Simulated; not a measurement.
# Run report: ZnS, Wannier-function calculation

ZnS (Fm-3m, 2 atoms in the cell), computed with maximally localised Wannier functions of r2SCAN bands, plane waves, PAW, no spin polarisation.

The structure was built on a prototype by a generator. The geometry comes from this level: r2SCAN. It belongs to a series of runs on one base structure; here: anion p. Figures and captions count atoms from 1; the log counts them from 0 in places.

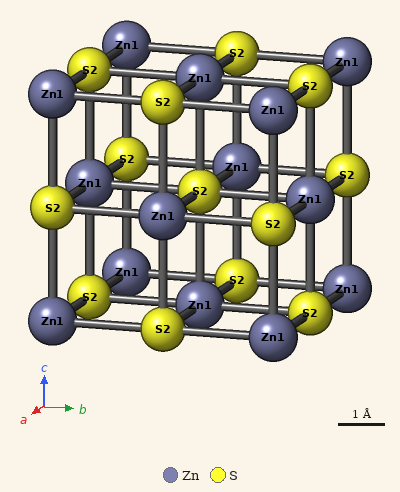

Figure 1. The structure as given in the input (ball-and-stick view of the cell 4 times as large as that of the calculation, set on its symmetry axes, seen slightly off an axis; atoms are numbered from 1 in the order of the input). Near neighbours in the crystal (not all of them lie inside the picture): Zn has 6 S at 2.53 Å; S has 6 Zn at 2.53 Å.

Results in brief:

| quantity | value |
| --- | --- |
| outcome | converged |
| space group (tolerance 0.01 Å) | Fm-3m (225) |
| electrons treated | 18 |
| free energy | −4232.8186 eV |
| total spread of the Wannier functions | 9.659 Å² |
| Fermi energy | 8.378 eV |
| band gap | 0.13 eV |
| hardware | 4 threads of Arm Neoverse N1, 54 GiB of memory available, shared host |
| wall time | 2.9 s (CPU time 8.4 s) |
| peak memory | 0.42 GiB |

Input:
```yaml
crystal:
  lattice:
    - [0.0, 2.5310227333, 2.5310227333]
    - [2.5310227333, 0.0, 2.5310227333]
    - [2.5310227333, 2.5310227333, 0.0]
  atoms:
    - { symbol: Zn, position: [0.0, 0.0, 0.0] }
    - { symbol: S, position: [0.5, 0.5, 0.5] }
kpoints:
  mp_grid: { grid: [6, 6, 6] }
  band_path:
    path:
      - [[0.0, 0.0, 0.0], [0.5, -7.549377124123e-36, 0.5], [0.625, 0.25, 0.625]]
      - [[0.375, 0.375, 0.75], [0.0, 0.0, 0.0], [0.5, 0.5, 0.5], [0.5, 0.25, 0.75], [0.5, -7.549377124123e-36, 0.5]]
    npoints: 10
hamiltonian:
  xc: r2scan
scf:
  occupations: { method: fermi_dirac, width: 0.02 }
  n_extra_bands: 6
output:
  forces: false
  stress: false
  eigenvalues: true
  wannier:
    kmesh: [6, 6, 6]
    projections: [{ species: S, l: p, shell: 3 }]
    minimise: true
    write_hr: true
    conv_tol: 1.0e-08
    max_iter: 3000
  write_density: true
  write_potential: true
  elf: true
  volumetric_format: npy
```

File wannier.win:
```
! dft wannier90 interface
! projections by site (counted from 0) and shell: 1 3P
! states of the run's bands (counted from 1): 7-9
! their least projectability: 0.5086
num_bands = 3
num_wann  = 3
num_iter  = 2000
conv_tol = 1e-8
conv_window = 5
guiding_centres = true
write_hr = true

begin unit_cell_cart
Ang
                      0.0             2.5310227333             2.5310227333
             2.5310227333                      0.0             2.5310227333
             2.5310227333             2.5310227333                      0.0
end unit_cell_cart

begin atoms_frac
Zn                       0.0                      0.0                      0.0
S                        0.5                      0.5                      0.5
end atoms_frac

mp_grid = 6 6 6
```

Launch command:
```bash
dft run input.yaml --threads 4 --pin off --max-ram 3686MiB --backend cpu --events-out ev --progress --plain --runs-dir out
```

The program's output:
```
scf.n_extra_bands = 6 over 9 filled bands (N_el = 18.0): the run solves 15 bands
Engine: dft, aarch64-unknown-linux-gnu
Pseudopotentials: kind: paw
Pseudopotential: Zn, paw, valence charge 12, recommended cutoff 500 eV (meta_gga), Zn.paw
Pseudopotential: S, paw, valence charge 6, recommended cutoff 500 eV (meta_gga), S.paw
Functional definition: r2SCAN
  parameter k0 = 0.174
  parameter k1 = 0.065
  parameter a1 = 4.9479
  exchange = r2scan_x(k0 = k0, k1 = k1, a1 = a1)
  correlation = r2scan_c
Crystal: 2 atoms, lattice volume = 32.428 Å³
Basis set: ecut = 500 eV, 869 PW (Γ), exchange–correlation on 108×108×108 points (64 copies of the dense FFT grid, shifted against one another)
Bands: 15, of which v1, the nominal top of the filled ones, is band 9 counted from 1 (8 counted from 0)
Symmetry: 48 space group operations
Space group: Fm-3m (ITA 225), of the structure as read, at distance tolerance 3.2e-5 Å
k-points: 16 of 216
Non-local potential: Zn, projectors of the file, l = 0: 2, l = 1: 2, l = 2: 3, l = 3: 1
Non-local potential: S, projectors of the file, l = 0: 2, l = 1: 2, l = 2: 2
PAW form: soft (Blöchl's): semilocal exchange-correlation on the pseudo side does not see the compensation charge
PAW frozen core: Zn, regenerated for the run's functional (the file was generated under x = pbe(κ = 0.804, μ = 0.2195149727645171), c = pbe(β = 0.06672455060314922))
PAW frozen core: S, regenerated for the run's functional (the file was generated under x = pbe(κ = 0.804, μ = 0.2195149727645171), c = pbe(β = 0.06672455060314922))
PAW one-centre angular grid: Zn, 590 points (default); XC on 261 of its mesh's 2673 points in the sphere
PAW one-centre angular grid: S, 302 points (default); XC on 160 Gauss nodes
Initial density: superposition of atomic densities (neutral atoms: chi_scale 0, normalization atom), corrected by the library's trained network
Initial wavefunctions: pseudopotential atomic-orbital guess
Functional: x = r2scan, c = r2scan; τ floored in thin density (d = 2e-4 eV/Å³)
SCF iter   1: F=—  HF=-4232.811516 eV  |F-HF|=—  |Δ(HF+E_count)|=         —  Δρ=1.89e-2  dr2=5.18e-2  dr2_τ=6.26e-3  ethr=1.77e-3  ⟨swp⟩=6.3  Hψ=1445  notcnv=0
preconditioner: auto → none  [insulator: Δε(μ)=0.138 eV  Ē_g=15.348 eV  σ=0.020 eV  W_gap=0.92  n_scr=8 (ndim 8)  ℏωp=27.7 eV  f_vac=0.000  D(μ)=0.17/eV (n_scr^D=0)  ε∞_Penn≈4.2]
SCF iter   2: F=—  HF=-4232.820869 eV  |F-HF|=—  |Δ(HF+E_count)|=   9.35e-3  Δρ=3.78e-3  dr2=5.50e-3  dr2_τ=2.16e-4  ethr=2.88e-4  ⟨swp⟩=2.4  Hψ=577  notcnv=0  defer=24
SCF iter   3: F=—  HF=-4232.818498 eV  |F-HF|=—  |Δ(HF+E_count)|=   2.37e-3  Δρ=4.05e-3  dr2=2.25e-3  dr2_τ=2.74e-5  ethr=3.06e-5  ⟨swp⟩=2.5  Hψ=428  notcnv=0  defer=24
SCF iter   4: F=—  HF=-4232.818571 eV  |F-HF|=—  |Δ(HF+E_count)|=   7.38e-5  Δρ=1.51e-3  dr2=3.94e-4  dr2_τ=1.11e-5  ethr=1.25e-5  ⟨swp⟩=1.9  Hψ=411  notcnv=0  defer=24
SCF iter   5: F=—  HF=-4232.818561 eV  |F-HF|=—  |Δ(HF+E_count)|=   1.01e-5  Δρ=2.11e-4  dr2=6.47e-6  dr2_τ=6.51e-8  ethr=2.19e-6  ⟨swp⟩=2.0  Hψ=360  notcnv=0  defer=24
SCF iter   6: F=—  HF=-4232.818564 eV  |F-HF|=—  |Δ(HF+E_count)|=   3.18e-6  Δρ=2.86e-5  dr2=1.15e-7  dr2_τ=7.93e-10  ethr=3.60e-8  ⟨swp⟩=2.0  Hψ=360  notcnv=0  defer=24
SCF iter   7: F=-4232.818565 eV  HF=-4232.818565 eV  |F-HF|=4.73e-11  |Δ(HF+E_count)|=   5.23e-8  Δρ=7.78e-7  dr2=8.42e-11  dr2_τ=6.03e-12  ethr=5.56e-10  ⟨swp⟩=7.1  Hψ=885  notcnv=0
SCF 1 converged in 7 iterations: F = -4232.818565 eV  dr2 = 8.42e-11
  greatest PAW one-centre occupation: 0.986 electrons in one spin orbital (limit 2), on the Zn atom at site 0 (counted from 0), in its partial waves of l = 2
NSCF: frozen V_eff on 62 k-points
NSCF: frozen V_eff on 19 k-points
the Wannier pass solved 19 of the 216 points of its mesh, and has the states at the others by symmetry: states obtained by the crystal's operations at points that were solved too leave a residual of 3.26e-13 eV (read by the count's bands and the next), within 4.17e-6 eV
SCF converged after 7 iterations
Free energy (F): -4232.818565 eV
Harris-Foulkes:  -4232.818565 eV  (|F-HF|=4.73e-11)
Internal energy: -4232.818317 eV  (E = F + TS)
E sigma→0 (E₀):  -4232.818441 eV
Entropy (-TS):   -0.000247 eV (-0.124 meV/atom)
Fermi energy:    8.378277 eV
--- Per-component energies (eV) ---
  E_band       = 41.713214
  E_kinetic    = 238.044025
  E_local      = -1805.313117  (includes V_loc(G=0)·N_el)
  E_nonlocal   = 649.596599
  E_hartree    = 760.471493
  E_xc         = -215.336340
  E_vxc        = -147.199590  (∫ρ·V_xc dr)
  E_paw        = -2462.995525  (= ΣΔE_a)
  E_vpaw       = -421.334751  (= ΣTr[D̂ρ^β])
  E_aug_tail   = -0.000043  (compensation charges beyond the density's cutoff)
  E_vtau       = 6.977391  (kinetic-family band-sum trace: ∫τ·v_τ [+ j·A + Jᵃ·Aᵃ] dr)
  E_ewald      = -1396.993023
  E_core_change = -0.292385  (= ΣΔE_core)
  E_smearing   = -0.000247  (= −TS)
  E_closure    = 0.000000  (closes the sum)
  Σ components = -4232.818565   (vs F -4232.818565, Δ=0.00e0)
--- Band table (eV; the first three rows and the last of 16) ---
  k-point 0: bands = ["-6.1758", "1.7731", "1.7731", "1.8015", "1.8015", "1.8015", "7.6704", "7.6704", "7.6704", "10.9814", "17.7807", "17.7807", "17.7807", "20.8114", "20.8114"]
  k-point 1: bands = ["-5.8416", "1.6815", "1.6815", "1.7513", "1.8395", "1.8395", "5.7368", "7.7817", "7.7817", "12.5369", "16.5842", "17.1641", "17.1641", "19.0440", "19.0440"]
  k-point 2: bands = ["-5.0019", "1.4307", "1.5009", "1.5009", "1.9230", "1.9230", "3.4558", "8.0425", "8.0425", "13.0398", "15.1397", "15.1397", "16.4716", "20.8661", "20.9539"]
  k-point 15: bands = ["-4.1240", "1.6226", "1.6691", "1.7957", "2.0169", "2.3595", "3.5759", "4.8624", "4.8788", "11.0279", "15.6458", "17.2530", "18.9600", "22.5812", "24.3427"]
Wannier search: line search 1 of at most 3000: gauge-dependent spread (as the search counts it) 0.2187338 Å², largest recent change 1.7e-2 Å² and fall left 2.2e-5 Å² against conv_tol 1.0e-8 Å², 0 stops escaped
```

File rho_z.tsv:
```
# z_ang	rho[e/angstrom^3]
# format = dft-planar-average/11
# lattice	0.000000000	2.531022733	2.531022733
# lattice	2.531022733	0.000000000	2.531022733
# lattice	2.531022733	2.531022733	0.000000000
# sites	2
# site	30	0.000000000	0.000000000	0.000000000
# site	16	2.531022733	2.531022733	2.531022733
0.000000	1.483799e0
0.132571	1.342572e0
0.265141	1.016346e0
0.397712	6.907359e-1
0.530282	4.744094e-1
0.662853	3.685992e-1
0.795424	3.321328e-1
0.927994	3.302815e-1
1.060565	3.434508e-1
1.193136	3.599901e-1
1.325706	3.719334e-1
1.458277	3.759372e-1
1.590847	3.740401e-1
1.723418	3.712311e-1
1.855989	3.712311e-1
1.988559	3.740401e-1
2.121130	3.759372e-1
2.253700	3.719334e-1
2.386271	3.599901e-1
2.518842	3.434508e-1
2.651412	3.302815e-1
2.783983	3.321328e-1
2.916554	3.685992e-1
3.049124	4.744094e-1
3.181695	6.907359e-1
3.314265	1.016346e0
3.446836	1.342572e0
```

File v_z.tsv:
```
# z_ang	v_es[eV]	v_tot[eV]
# format = dft-planar-average/11
# xc	r2scan
# density_cutoff_ev	2000
# datasets	Zn=:simpson_from_first_knot:soft:shift=0	S=:simpson_from_first_knot:soft:shift=0
# lattice	0.000000000	2.531022733	2.531022733
# lattice	2.531022733	0.000000000	2.531022733
# lattice	2.531022733	2.531022733	0.000000000
# sites	2
# site	30	0.000000000	0.000000000	0.000000000
# site	16	2.531022733	2.531022733	2.531022733
0.000000	2.483256e0	-8.612991e0
0.132571	2.621754e0	-8.517176e0
0.265141	3.020540e0	-8.170396e0
0.397712	3.627512e0	-7.523659e0
0.530282	4.341989e0	-6.694041e0
0.662853	5.028664e0	-5.889868e0
0.795424	5.499293e0	-5.365209e0
0.927994	5.609083e0	-5.339837e0
1.060565	5.325859e0	-5.833863e0
1.193136	4.746845e0	-6.611218e0
1.325706	4.105048e0	-7.400984e0
1.458277	3.658839e0	-8.041479e0
1.590847	3.438940e0	-8.465620e0
1.723418	3.349299e0	-8.654835e0
1.855989	3.349299e0	-8.654835e0
1.988559	3.438940e0	-8.465620e0
2.121130	3.658839e0	-8.041479e0
2.253700	4.105048e0	-7.400984e0
2.386271	4.746845e0	-6.611218e0
2.518842	5.325859e0	-5.833863e0
2.651412	5.609083e0	-5.339837e0
2.783983	5.499293e0	-5.365209e0
2.916554	5.028664e0	-5.889868e0
3.049124	4.341989e0	-6.694041e0
3.181695	3.627512e0	-7.523659e0
3.314265	3.020540e0	-8.170396e0
3.446836	2.621754e0	-8.517176e0
```

File wannier.spreads.toml:
```
omega_i_ang2 = 9.49393226083918
omega_d_ang2 = 0.000000000000000000000000012992233299695758
omega_od_ang2 = 0.16506003611536313
omega_total_ang2 = 9.658992296954544
least_projectability = 0.5085825902273817
b_vectors_match_mmn = true
n_iter = 28
converged = true
rejected_fitted_steps = 1

[[wannier]]
r = [2.5310227332999613, 2.5310227332999675, 2.5310227332999693]
spread = 3.2196639738031116

[[wannier]]
r = [2.531022733299964, 2.531022733299963, 2.531022733299966]
spread = 3.219664130904537

[[wannier]]
r = [2.5310227332999657, 2.5310227332999706, 2.531022733299952]
spread = 3.2196641922483877

[[curvature_check]]
after_line_search = 7
omega_tilde_before_ang2 = 0.21870774634206472
krylov_steps = 28
lowest_ritz_value_ang2 = -0.12136172374449068
residual_ang2 = 2.444960756761262e-10
settled = true
first_negative_step = 2
curvature_along_ang2 = -0.12136172373249636
angle_rad = 0.7977889272205959
omega_tilde_after_ang2 = 0.1881403469177805
outcome = "escaped"

[[curvature_check]]
after_line_search = 28
omega_tilde_before_ang2 = 0.16506003611536313
krylov_steps = 20
lowest_ritz_value_ang2 = 0.026794505323874944
residual_ang2 = 5.835307250369115e-11
settled = true
outcome = "no-negative-curvature"
```

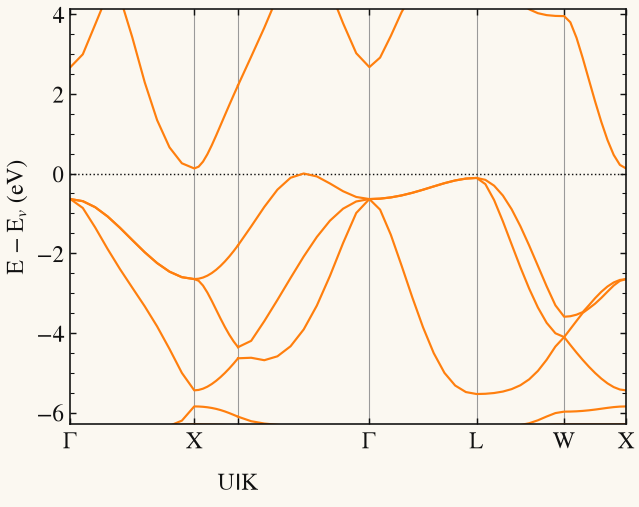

Figure 2. Band structure along Γ–X–U|K–Γ–L–W–X, with energies from the valence-band top. There is a gap of 0.13 eV on this path, indirect, from between K and Γ to X.

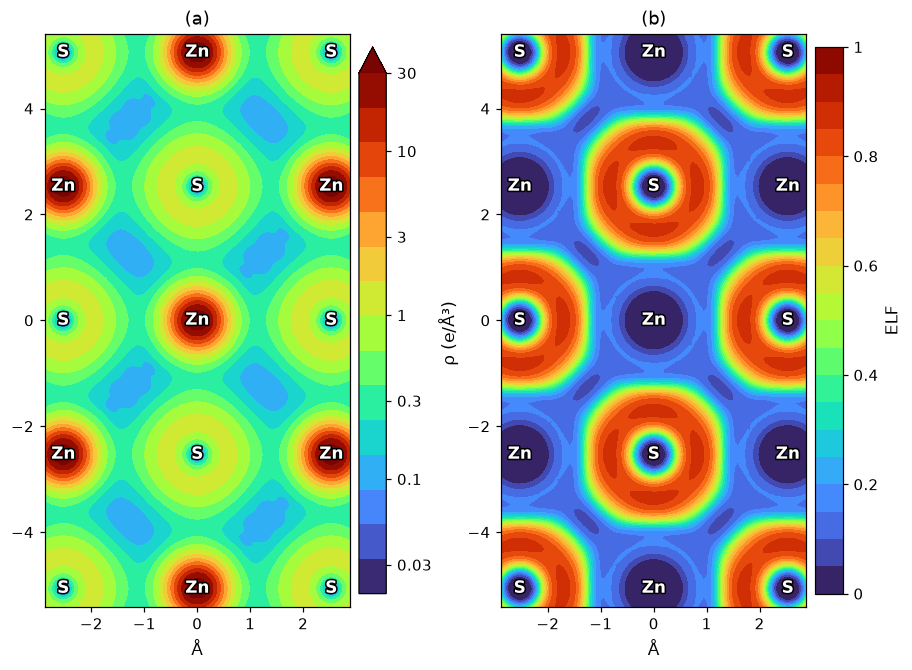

Figure 3. (a) valence electron density; (b) ELF on the (100) plane of the conventional cell. Atoms in the plane: Zn and S. Zn–S (2.53 Å): ρ is about 0.35 e/Å³ halfway; the ELF is about 0.50 at the midpoint. Away from the nuclei the density in this plane falls to 0.09 e/Å³ at its lowest. The fields are those of the smooth PAW valence density.

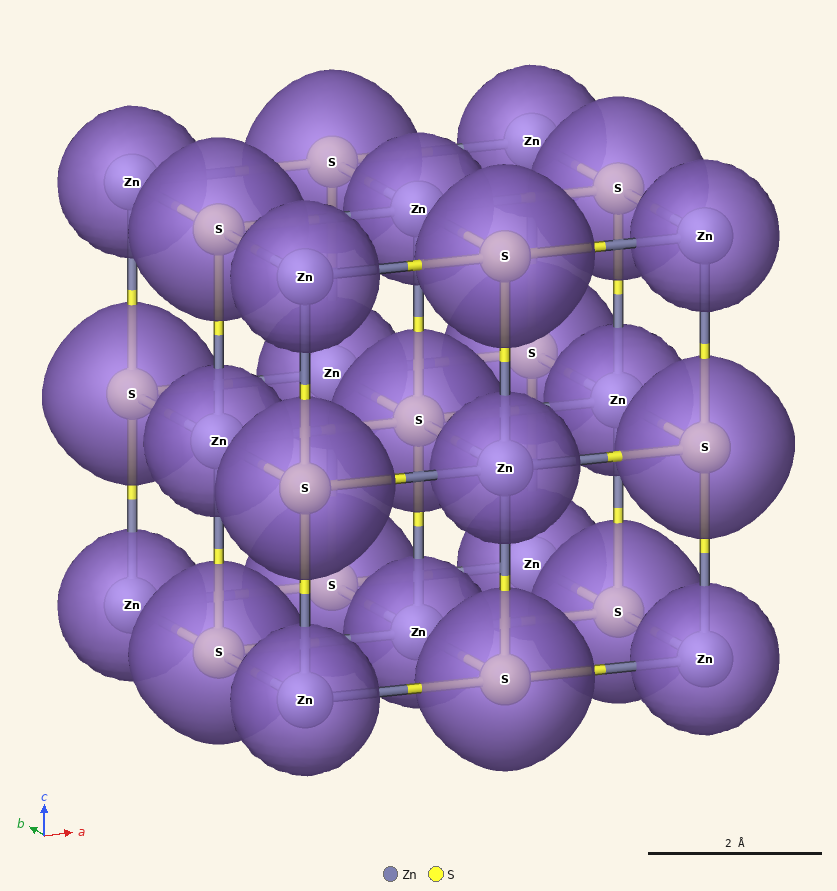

Figure 4. Isosurface of the valence pseudo-density at 0.5 e/Å³ (purple), seen slightly off an axis. Sticks mark near contacts. The outline is the cell set on symmetry axes. At this value the density breaks into separate islands; it holds about 70 % of the electrons treated as valence. It is pinched off along the Zn–S (2.53 Å) contacts. On the grid the lowest density along these lines, outside the cores, is 0.32 e/Å³ (Zn–S, 2.53 Å).
